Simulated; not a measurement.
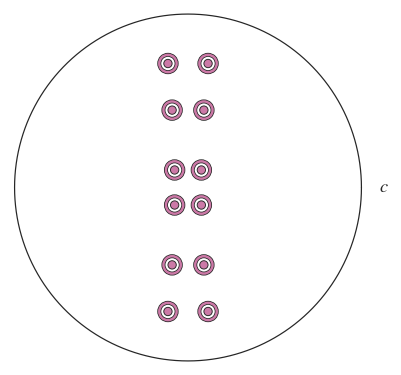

Stereographic projection: filled dots lie in the upper hemisphere, open rings in the lower. The a axis points at the viewer. The poles are all faces of one general form. Computed from the symmetry operations of a computed or model structure of composition C, which need not be its known form.

**Which point group is this?**

6/mmm (D6h), order 24, hexagonal system: one sixfold axis, six twofold axes, seven mirror planes, an inversion centre.

**Which physical properties does it allow?**

It is centrosymmetric, so neither piezoelectric nor pyroelectric; it is not chiral.

The PBE single point behind this (12 atoms in its input) needed 80 s on one thread of Arm Neoverse V2, with a peak memory of 0.73 GiB. The host was shared, so the time is rough. The program was a development build.
